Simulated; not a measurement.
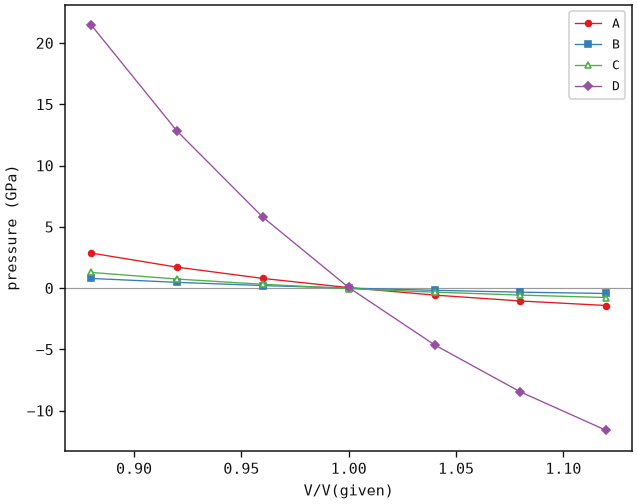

Plotted: pressure against V/V(given), with one curve for each element, for Ca, Mg, Na and Ta (all in space group Pm-3m (No. 221)). The labels are replaced by letters.

Computed with an electronic-structure code: plane-wave DFT, scalar-relativistic PAW made under PBE with cores redone for the functional, no dispersion; the given relaxed cell is scaled uniformly, energy at zero smearing counts from the unscaled cell, pressure at the given Fermi-Dirac smearing is positive in compression. Level: BLYP, no spin polarisation.

wave cutoff 420 eV; smearing width 0.1 eV.

Which letter stands for which compound?

A: Mg; B: Na; C: Ca; D: Ta.

Cost: 28 timed runs behind this (BLYP equation of state) took 0.36 to 0.95 s of wall time each (median 0.48 s), on 2 threads of various Intel Xeon processors. The hosts were shared, and the program was a development build.
